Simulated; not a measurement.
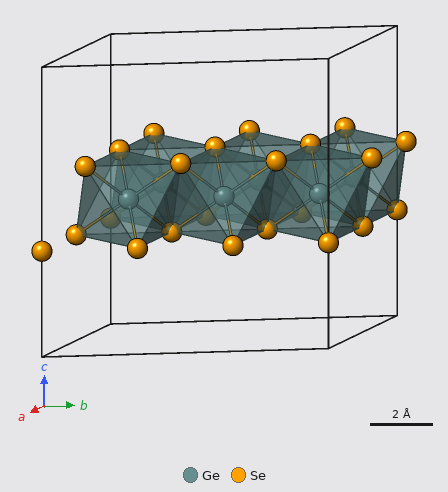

Fig. 1: The input geometry (polyhedral view of the 2 × 3 repeat of the cell, with the vacuum cut short, seen slightly off an axis; polyhedra are completed across the faces of the cell). An atom can appear more than once, as a periodic image.

**Geometry relaxation, with input and output: GeSe$_{2}$ (part 1 of 3)**

- system: GeSe$_{2}$ (slab, 3 atoms in the cell)
- method: DFT PBE, scalar-relativistic, plane waves, PAW, no spin polarisation

The input:
```yaml
crystal:
  lattice:
    - [3.14712, 0.0, 0.0]
    - [-1.57356, 2.725486, 0.0]
    - [0.0, 0.0, 18.0]
  atoms:
    - { symbol: Ge, position: [0.33333333, 0.66666667, 0.5] }
    - { symbol: Se, position: [0.66666667, 0.33333333, 0.57201614] }
    - { symbol: Se, position: [0.0, 0.0, 0.42798386] }
  periodic: [true, true, false]
basis:
  ecutwfc: 420
kpoints:
  mp_grid: { grid: [6, 6, 1] }
hamiltonian:
  xc: pbe
scf:
  occupations: { method: gaussian, width: 0.1 }
output:
  forces: true
  stress: true
  eigenvalues: true
relax:
  adjacent_minimum: "off"
  f_tol: 0.05
  max_steps: 80
  cell: { stress_2d_tol: 0.02 }
```

Run on 4 threads of Intel Xeon @ 2.50GHz (Skylake/Cascade Lake), 189 GiB of memory available, shared host.

Run as:
```bash
dft run input.yaml --threads 4 --pin off --max-ram 11264MiB --backend cpu --events-out ev --progress --plain --runs-dir out
```

The program's output:
```
Warning: crystal.periodic: the lattice vector that does not repeat stood 0.000° off the slab's normal, 18.000 Å along it as the deck builds it. The run solves the slab on a vector along the normal, 28.985 Å long, with every atom where it was (on the deck's vector they left 15.41 Å outside them, and the widest stretch free of ions among them is 1.30 Å). A fractional position that the run reports is one of the run's cell, which starts as this one, and not of the deck's: it goes into a deck with that cell's vectors. The slab on that cell runs as it stands in a deck that lists each atom with its symbol and moment, types crystal.periodic and leaves out crystal.checkpoint, crystal.saddle_side, crystal.structure_sha256, crystal.space_group, crystal.setting, crystal.reduce_to_primitive, crystal.supercell, crystal.defects and each atom's wyckoff. Where those keys changed the vectors of the plane, lay the indices of each lattice_plane and lattice_line anew on these rows. Along the normal they count this vector already. An outside_sphere can name other atoms there (type this run's as sites). In the order of the run's atom list the slab is: crystal.lattice: [[3.14712, 0.0, 0.0], [-1.57356, 2.725486, 0.0], [0.0, -0.0, 28.985162080000002]]; position: [0.3333333300000001, 0.6666666700000001, 0.31050369755255136]; position: [0.66666667, 0.33333333000000004, 0.35522625305947575]; position: [0.0, 0.0, 0.265781142045627];
crystal.periodic: the lattice vector that does not repeat stood 0.000° off the slab's normal, 18.000 Å along it as the deck builds it. The run solves the slab on a vector along the normal, 28.985 Å long, with every atom where it was (on the deck's vector they left 15.41 Å outside them, and the widest stretch free of ions among them is 1.30 Å). A fractional position that the run reports is one of the run's cell, which starts as this one, and not of the deck's: it goes into a deck with that cell's vectors. The slab on that cell runs as it stands in a deck that lists each atom with its symbol and moment, types crystal.periodic and leaves out crystal.checkpoint, crystal.saddle_side, crystal.structure_sha256, crystal.space_group, crystal.setting, crystal.reduce_to_primitive, crystal.supercell, crystal.defects and each atom's wyckoff. Where those keys changed the vectors of the plane, lay the indices of each lattice_plane and lattice_line anew on these rows. Along the normal they count this vector already. An outside_sphere can name other atoms there (type this run's as sites). In the order of the run's atom list the slab is: crystal.lattice: [[3.14712, 0.0, 0.0], [-1.57356, 2.725486, 0.0], [0.0, -0.0, 28.985162080000002]]; position: [0.3333333300000001, 0.6666666700000001, 0.31050369755255136]; position: [0.66666667, 0.33333333000000004, 0.35522625305947575]; position: [0.0, 0.0, 0.265781142045627];
Engine: dft, x86_64-unknown-linux-gnu
Pseudopotentials: kind: paw
Pseudopotential: Ge, paw, valence charge 14, recommended cutoff 420 eV (normal), Ge.paw
Pseudopotential: Se, paw, valence charge 16, recommended cutoff 420 eV (normal), Se.paw
Functional definition: PBE
  parameter kappa = 0.804
  parameter beta = 0.06672455060314922
  exchange = pbe_x(kappa = kappa, mu = beta*pi^2/3)
  correlation = pbe_c(beta = beta)
Crystal: 3 atoms, lattice volume = 248.618 Å³
Basis set: ecut = 420 eV, 4825 PW (Γ), exchange–correlation on 48×48×400 points (8 copies of the dense FFT grid, shifted against one another)
Bands: 28, of which v1, the nominal top of the filled ones, is band 23 counted from 1 (22 counted from 0)
Symmetry: 12 space group operations
Space group: P-3m1 (ITA 164), of the structure as read, at distance tolerance 6.3e-5 Å
k-points: 7 of 36
Non-local potential: Ge, projectors of the file, l = 0: 2, l = 1: 2, l = 2: 3, l = 3: 1
Non-local potential: Se, projectors of the file, l = 0: 2, l = 1: 2, l = 2: 3, l = 3: 1
PAW form: soft (Blöchl's): semilocal exchange-correlation on the pseudo side does not see the compensation charge
PAW one-centre angular grid: Ge, 590 points (default); XC on 64 Gauss nodes
PAW one-centre angular grid: Se, 590 points (default); XC on 64 Gauss nodes
Initial density: superposition of atomic densities (neutral atoms: chi_scale 0, normalization atom), corrected by the library's trained network
Initial wavefunctions: pseudopotential atomic-orbital guess
Functional: x = pbe(κ = 0.804, μ = 0.2195149727645171), c = pbe(β = 0.06672455060314922)
SCF iter   1: F=—  HF=-15229.531853 eV  |F-HF|=—  |Δ(HF+E_count)|=         —  Δρ=1.72e-3  dr2=1.10e-2  ethr=1.77e-3  ⟨swp⟩=15.0  Hψ=1377  notcnv=0
preconditioner: auto → LDOS  [insulator: Δε(μ)=0.745 eV  Ē_g=12.246 eV  σ=0.100 eV  W_gap=0.50  n_scr=18 (ndim 8)  ℏωp=9.4 eV  f_vac=0.781  D(μ)=1.92/eV (n_scr^D=10)  ε∞_Penn≈1.6  β→1.0]
SCF iter   2: F=—  HF=-15229.538302 eV  |F-HF|=—  |Δ(HF+E_count)|=   6.45e-3  Δρ=1.12e-3  dr2=1.07e-2  ethr=2.40e-5  ⟨swp⟩=4.4  Hψ=625  notcnv=0  defer=6
SCF iter   3: F=—  HF=-15229.535353 eV  |F-HF|=—  |Δ(HF+E_count)|=   2.95e-3  Δρ=2.69e-4  dr2=2.22e-4  ethr=2.33e-5  ⟨swp⟩=3.1  Hψ=375  notcnv=0  defer=6
SCF iter   4: F=—  HF=-15229.535375 eV  |F-HF|=—  |Δ(HF+E_count)|=   2.11e-5  Δρ=7.31e-5  dr2=7.01e-6  ethr=4.83e-7  ⟨swp⟩=4.0  Hψ=503  notcnv=0  defer=6
SCF iter   5: F=—  HF=-15229.535315 eV  |F-HF|=—  |Δ(HF+E_count)|=   5.98e-5  Δρ=3.70e-5  dr2=1.51e-6  ethr=1.52e-8  ⟨swp⟩=3.7  Hψ=474  notcnv=0  defer=5
SCF iter   6: F=—  HF=-15229.535318 eV  |F-HF|=—  |Δ(HF+E_count)|=   3.52e-6  Δρ=7.71e-6  dr2=7.66e-8  ethr=2.17e-10  ⟨swp⟩=16.9  Hψ=1529  notcnv=0
iter 7 did not close the SCF: its close was put off until two iterations running show no level that it waits for move by more than its bar (scf_convergence_deferred on its scf_iter line)
SCF iter   7: F=-15229.535319 eV  HF=-15229.535319 eV  |F-HF|=6.17e-8  |Δ(HF+E_count)|=   2.32e-7  Δρ=2.61e-6  dr2=1.06e-8  ethr=1.66e-10  ⟨swp⟩=10.0  Hψ=970  notcnv=0
iter 8 did not close the SCF: its close was put off until two iterations running show no level that it waits for move by more than its bar (scf_convergence_deferred on its scf_iter line)
SCF iter   8: F=-15229.535319 eV  HF=-15229.535319 eV  |F-HF|=1.52e-8  |Δ(HF+E_count)|=   5.28e-8  Δρ=7.01e-7  dr2=5.59e-10  ethr=2.30e-11  ⟨swp⟩=6.6  Hψ=830  notcnv=0
SCF iter   9: F=-15229.535319 eV  HF=-15229.535319 eV  |F-HF|=5.37e-10  |Δ(HF+E_count)|=   1.48e-8  Δρ=5.73e-8  dr2=7.29e-12  ethr=1.21e-12  ⟨swp⟩=4.7  Hψ=699  notcnv=0
SCF 1 converged in 9 iterations: F = -15229.535319 eV  dr2 = 7.29e-12
  greatest PAW one-centre occupation: 1.000 electrons in one spin orbital (limit 2), on the Se atom at site 2 (counted from 0), in its partial waves of l = 2
relax step   1: F+E_penalty+E_count = -15229.53531861 eV  Δ(F+E_penalty+E_count) = +0.000e0 eV  max|allowed force component| = 7.545e0 eV/Å  Δτ_max = 0.0000 Å  P = +41.630 N/m  Ω = 248.618 Å³  fix = [c, alpha, beta]  reactions: c +0.000 N/m  (9 SCF iters, dr2 threshold 1.00e-7 eV, accepted)
Crystal: 3 atoms, lattice volume = 258.609 Å³
Basis set: ecut = 420 eV, 5101 PW (Γ), exchange–correlation on 48×48×400 points (8 copies of the dense FFT grid, shifted against one another)
Initial density: handed on by an earlier stage of this run
Initial wavefunctions: those handed on with the density
iter 1 solved again at ethr=1.95e-4 eV; its pass at ethr=3.10e-3 eV (dr2=8.98e-2 eV) is discarded
SCF iter   1: F=—  HF=-15232.047880 eV  |F-HF|=—  |Δ(HF+E_count)|=         —  Δρ=6.21e-3  dr2=9.22e-2  ethr=1.95e-4  ⟨swp⟩=2.9  Hψ=1329  notcnv=0
preconditioner: auto → LDOS  [metal: Δε(μ)=0.034 eV  Ē_g=11.277 eV  σ=0.100 eV  W_gap=0.19  n_scr=18 (ndim 8)  ℏωp=9.2 eV  f_vac=0.767  D(μ)=2.33/eV (n_scr^D=10)  β→1.0]
SCF iter   2: F=—  HF=-15232.033198 eV  |F-HF|=—  |Δ(HF+E_count)|=   1.47e-2  Δρ=1.90e-3  dr2=1.37e-2  ethr=1.95e-4  ⟨swp⟩=3.4  Hψ=464  notcnv=0
SCF iter   3: F=—  HF=-15232.030099 eV  |F-HF|=—  |Δ(HF+E_count)|=   3.10e-3  Δρ=6.42e-4  dr2=2.60e-3  ethr=2.97e-5  ⟨swp⟩=2.9  Hψ=430  notcnv=0
SCF iter   4: F=—  HF=-15232.029433 eV  |F-HF|=—  |Δ(HF+E_count)|=   6.66e-4  Δρ=1.63e-4  dr2=5.44e-5  ethr=5.65e-6  ⟨swp⟩=3.0  Hψ=425  notcnv=0
SCF iter   5: F=—  HF=-15232.029415 eV  |F-HF|=—  |Δ(HF+E_count)|=   1.83e-5  Δρ=4.31e-5  dr2=8.93e-6  ethr=1.18e-7  ⟨swp⟩=3.6  Hψ=427  notcnv=0
iter 6 did not close the SCF: its close was put off until two iterations running show no level that it waits for move by more than its bar (scf_convergence_deferred on its scf_iter line)
SCF iter   6: F=-15232.029417 eV  HF=-15232.029416 eV  |F-HF|=6.83e-7  |Δ(HF+E_count)|=   1.39e-6  Δρ=1.35e-5  dr2=2.13e-7  ethr=6.52e-10  ⟨swp⟩=11.6  Hψ=1419  notcnv=0
SCF iter   7: F=-15232.029417 eV  HF=-15232.029417 eV  |F-HF|=6.24e-8  |Δ(HF+E_count)|=   7.31e-7  Δρ=3.33e-6  dr2=1.24e-8  ethr=4.64e-10  ⟨swp⟩=6.4  Hψ=869  notcnv=0
the search or the solves at the SCF's close seem to have found levels that the self-consistency loop had missed (the run counts 1). By its estimate they hold under 1e-12 electrons; where the run keeps them, the occupations were computed again with them
SCF 2 converged in 7 iterations: F = -15232.029417 eV  dr2 = 1.24e-8
relax step   2: F+E_penalty+E_count = -15232.02941702 eV  Δ(F+E_penalty+E_count) = -2.494e0 eV  max|allowed force component| = 2.226e0 eV/Å  Δτ_max = 0.1944 Å  P = +23.435 N/m  Ω = 258.609 Å³  energy of the carried Pulay correction = -5.539e-4 eV  fix = [c, alpha, beta]  reactions: c +0.000 N/m  (7 SCF iters, dr2 threshold 3.00e-7 eV, accepted)
Crystal: 3 atoms, lattice volume = 284.380 Å³
Basis set: ecut = 420 eV, 5617 PW (Γ), exchange–correlation on 48×48×400 points (8 copies of the dense FFT grid, shifted against one another)
iter 1 solved again at ethr=1.02e-4 eV; its pass at ethr=3.10e-3 eV (dr2=4.68e-2 eV) is discarded
SCF iter   1: F=—  HF=-15233.026178 eV  |F-HF|=—  |Δ(HF+E_count)|=         —  Δρ=2.32e-3  dr2=4.67e-2  ethr=1.02e-4  ⟨swp⟩=1.6  Hψ=1439  notcnv=0
preconditioner: auto → LDOS  [insulator: Δε(μ)=0.477 eV  Ē_g=10.674 eV  σ=0.100 eV  W_gap=0.58  n_scr=18 (ndim 8)  ℏωp=8.8 eV  f_vac=0.769  D(μ)=2.33/eV (n_scr^D=10)  ε∞_Penn≈1.7  β→1.0]
SCF iter   2: F=—  HF=-15233.024268 eV  |F-HF|=—  |Δ(HF+E_count)|=   1.91e-3  Δρ=1.78e-3  dr2=3.98e-2  ethr=1.02e-4  ⟨swp⟩=4.4  Hψ=489  notcnv=0
SCF iter   3: F=—  HF=-15233.016816 eV  |F-HF|=—  |Δ(HF+E_count)|=   7.45e-3  Δρ=3.40e-4  dr2=8.54e-4  ethr=8.64e-5  ⟨swp⟩=2.9  Hψ=337  notcnv=0  defer=3
SCF iter   4: F=—  HF=-15233.016826 eV  |F-HF|=—  |Δ(HF+E_count)|=   9.84e-6  Δρ=9.96e-5  dr2=2.13e-5  ethr=1.86e-6  ⟨swp⟩=2.9  Hψ=392  notcnv=0  defer=3
SCF iter   5: F=—  HF=-15233.016801 eV  |F-HF|=—  |Δ(HF+E_count)|=   2.41e-5  Δρ=3.68e-5  dr2=2.81e-6  ethr=4.62e-8  ⟨swp⟩=3.4  Hψ=465  notcnv=0  defer=3
iter 6 did not close the SCF: its close was put off until two iterations running show no level that it waits for move by more than its bar (scf_convergence_deferred on its scf_iter line)
SCF iter   6: F=-15233.016805 eV  HF=-15233.016804 eV  |F-HF|=6.68e-7  |Δ(HF+E_count)|=   2.98e-6  Δρ=8.80e-6  dr2=9.87e-8  ethr=6.52e-10  ⟨swp⟩=12.0  Hψ=1317  notcnv=0
iter 7 did not close the SCF: its close was put off until two iterations running show no level that it waits for move by more than its bar (scf_convergence_deferred on its scf_iter line)
SCF iter   7: F=-15233.016805 eV  HF=-15233.016805 eV  |F-HF|=9.74e-8  |Δ(HF+E_count)|=   6.46e-7  Δρ=2.15e-6  dr2=5.10e-9  ethr=2.14e-10  ⟨swp⟩=5.6  Hψ=878  notcnv=0
SCF iter   8: F=-15233.016805 eV  HF=-15233.016805 eV  |F-HF|=6.24e-9  |Δ(HF+E_count)|=   9.28e-8  Δρ=4.83e-7  dr2=5.73e-10  ethr=1.11e-11  ⟨swp⟩=3.6  Hψ=748  notcnv=0
the search or the solves at the SCF's close seem to have found levels that the self-consistency loop had missed (the run counts 1). By its estimate they hold under 1e-12 electrons; where the run keeps them, the occupations were computed again with them
SCF 3 converged in 8 iterations: F = -15233.016805 eV  dr2 = 5.73e-10
relax step   3: F+E_penalty+E_count = -15233.01680522 eV  Δ(F+E_penalty+E_count) = -9.874e-1 eV  max|allowed force component| = 1.083e0 eV/Å  Δτ_max = 0.0172 Å  P = +11.146 N/m  Ω = 284.380 Å³  energy of the carried Pulay correction = -1.887e-3 eV  fix = [c, alpha, beta]  reactions: c +0.000 N/m  (8 SCF iters, dr2 threshold 3.00e-7 eV, accepted)
Crystal: 3 atoms, lattice volume = 311.545 Å³
Basis set: ecut = 420 eV, 6079 PW (Γ), exchange–correlation on 48×48×400 points (8 copies of the dense FFT grid, shifted against one another)
iter 1 solved again at ethr=6.28e-5 eV; its pass at ethr=3.10e-3 eV (dr2=2.89e-2 eV) is discarded
SCF iter   1: F=—  HF=-15233.437705 eV  |F-HF|=—  |Δ(HF+E_count)|=         —  Δρ=1.83e-3  dr2=2.88e-2  ethr=6.28e-5  ⟨swp⟩=1.9  Hψ=1407  notcnv=0
preconditioner: auto → LDOS  [insulator: Δε(μ)=0.540 eV  Ē_g=10.196 eV  σ=0.100 eV  W_gap=0.56  n_scr=18 (ndim 8)  ℏωp=8.4 eV  f_vac=0.769  D(μ)=2.38/eV (n_scr^D=10)  ε∞_Penn≈1.7  β→1.0]
SCF iter   2: F=—  HF=-15233.434157 eV  |F-HF|=—  |Δ(HF+E_count)|=   3.55e-3  Δρ=1.10e-3  dr2=1.28e-2  ethr=6.26e-5  ⟨swp⟩=3.6  Hψ=482  notcnv=0
SCF iter   3: F=—  HF=-15233.432069 eV  |F-HF|=—  |Δ(HF+E_count)|=   2.09e-3  Δρ=2.59e-4  dr2=5.46e-4  ethr=2.79e-5  ⟨swp⟩=3.1  Hψ=431  notcnv=0
SCF iter   4: F=—  HF=-15233.432037 eV  |F-HF|=—  |Δ(HF+E_count)|=   3.21e-5  Δρ=5.74e-5  dr2=1.16e-5  ethr=1.19e-6  ⟨swp⟩=2.1  Hψ=252  notcnv=0
SCF iter   5: F=—  HF=-15233.432011 eV  |F-HF|=—  |Δ(HF+E_count)|=   2.51e-5  Δρ=2.33e-5  dr2=1.56e-6  ethr=2.52e-8  ⟨swp⟩=3.0  Hψ=408  notcnv=0
SCF iter   6: F=-15233.432011 eV  HF=-15233.432010 eV  |F-HF|=3.52e-7  |Δ(HF+E_count)|=   1.22e-6  Δρ=5.52e-6  dr2=5.61e-8  ethr=6.52e-10  ⟨swp⟩=11.9  Hψ=1250  notcnv=0
SCF 4 converged in 6 iterations: F = -15233.432011 eV  dr2 = 5.61e-8
relax step   4: F+E_penalty+E_count = -15233.43201056 eV  Δ(F+E_penalty+E_count) = -4.152e-1 eV  max|allowed force component| = 3.169e-1 eV/Å  Δτ_max = 0.0132 Å  P = +3.090 N/m  Ω = 311.545 Å³  energy of the carried Pulay correction = -3.161e-3 eV  fix = [c, alpha, beta]  reactions: c +0.000 N/m  (6 SCF iters, dr2 threshold 3.00e-7 eV, accepted)
Crystal: 3 atoms, lattice volume = 322.987 Å³
Basis set: ecut = 420 eV, 6187 PW (Γ), exchange–correlation on 48×48×400 points (8 copies of the dense FFT grid, shifted against one another)
iter 1 solved again at ethr=7.11e-6 eV; its pass at ethr=3.10e-3 eV (dr2=3.27e-3 eV) is discarded
SCF iter   1: F=—  HF=-15233.478984 eV  |F-HF|=—  |Δ(HF+E_count)|=         —  Δρ=6.22e-4  dr2=3.35e-3  ethr=7.11e-6  ⟨swp⟩=3.0  Hψ=1263  notcnv=0
preconditioner: auto → LDOS  [insulator: Δε(μ)=0.554 eV  Ē_g=10.021 eV  σ=0.100 eV  W_gap=0.59  n_scr=18 (ndim 8)  ℏωp=8.3 eV  f_vac=0.768  D(μ)=2.54/eV (n_scr^D=10)  ε∞_Penn≈1.7  β→1.0]
SCF iter   2: F=—  HF=-15233.478452 eV  |F-HF|=—  |Δ(HF+E_count)|=   5.32e-4  Δρ=3.53e-4  dr2=9.29e-4  ethr=7.11e-6  ⟨swp⟩=2.9  Hψ=445  notcnv=0
SCF iter   3: F=—  HF=-15233.478324 eV  |F-HF|=—  |Δ(HF+E_count)|=   1.28e-4  Δρ=9.07e-5  dr2=6.28e-5  ethr=2.02e-6  ⟨swp⟩=2.0  Hψ=358  notcnv=0
SCF iter   4: F=—  HF=-15233.478282 eV  |F-HF|=—  |Δ(HF+E_count)|=   4.22e-5  Δρ=1.98e-5  dr2=1.76e-6  ethr=1.36e-7  ⟨swp⟩=3.7  Hψ=408  notcnv=0
SCF iter   5: F=-15233.478283 eV  HF=-15233.478283 eV  |F-HF|=1.25e-7  |Δ(HF+E_count)|=   1.41e-6  Δρ=6.64e-6  dr2=1.19e-7  ethr=6.52e-10  ⟨swp⟩=12.3  Hψ=1199  notcnv=0
SCF 5 converged in 5 iterations: F = -15233.478283 eV  dr2 = 1.19e-7
relax step   5: F+E_penalty+E_count = -15233.47828316 eV  Δ(F+E_penalty+E_count) = -4.627e-2 eV  max|allowed force component| = 6.250e-2 eV/Å  Δτ_max = 0.0057 Å  P = +0.602 N/m  Ω = 322.987 Å³  energy of the carried Pulay correction = -3.662e-3 eV  fix = [c, alpha, beta]  reactions: c +0.000 N/m  (5 SCF iters, dr2 threshold 3.00e-7 eV, accepted)
Crystal: 3 atoms, lattice volume = 325.979 Å³
Basis set: ecut = 420 eV, 6277 PW (Γ), exchange–correlation on 48×48×400 points (8 copies of the dense FFT grid, shifted against one another)
iter 1 solved again at ethr=5.40e-7 eV; its pass at ethr=3.10e-3 eV (dr2=2.48e-4 eV) is discarded
SCF iter   1: F=—  HF=-15233.480239 eV  |F-HF|=—  |Δ(HF+E_count)|=         —  Δρ=1.59e-4  dr2=1.97e-4  ethr=5.40e-7  ⟨swp⟩=4.1  Hψ=1201  notcnv=0
preconditioner: auto → LDOS  [insulator: Δε(μ)=0.554 eV  Ē_g=9.976 eV  σ=0.100 eV  W_gap=0.60  n_scr=18 (ndim 8)  ℏωp=8.2 eV  f_vac=0.767  D(μ)=2.57/eV (n_scr^D=10)  ε∞_Penn≈1.7  β→1.0]
SCF iter   2: F=—  HF=-15233.480219 eV  |F-HF|=—  |Δ(HF+E_count)|=   1.93e-5  Δρ=8.97e-5  dr2=4.90e-5  ethr=4.29e-7  ⟨swp⟩=2.9  Hψ=413  notcnv=0
SCF iter   3: F=—  HF=-15233.480215 eV  |F-HF|=—  |Δ(HF+E_count)|=   4.14e-6  Δρ=2.37e-5  dr2=3.95e-6  ethr=1.07e-7  ⟨swp⟩=2.4  Hψ=368  notcnv=0
SCF iter   4: F=-15233.480215 eV  HF=-15233.480215 eV  |F-HF|=5.57e-8  |Δ(HF+E_count)|=   5.17e-7  Δρ=5.95e-6  dr2=2.19e-7  ethr=6.52e-10  ⟨swp⟩=9.1  Hψ=1251  notcnv=0
SCF 6 converged in 4 iterations: F = -15233.480215 eV  dr2 = 2.19e-7
relax step   6: F+E_penalty+E_count = -15233.48021482 eV  Δ(F+E_penalty+E_count) = -1.932e-3 eV  max|allowed force component| = 1.941e-4 eV/Å  Δτ_max = 0.0017 Å  P = +0.009 N/m  Ω = 325.979 Å³  energy of the carried Pulay correction = -3.789e-3 eV  fix = [c, alpha, beta]  reactions: c +0.000 N/m  (4 SCF iters, dr2 threshold 3.00e-7 eV, accepted)
Basis set: ecut = 420 eV, 6277 PW (Γ), exchange–correlation on 50×50×400 points (8 copies of the dense FFT grid, shifted against one another)
Initial wavefunctions: pseudopotential atomic-orbital guess (no wavefunctions were taken with the density)
iter 1 solved again at ethr=1.77e-6 eV; its pass at ethr=3.10e-3 eV (dr2=8.15e-4 eV) is discarded
```
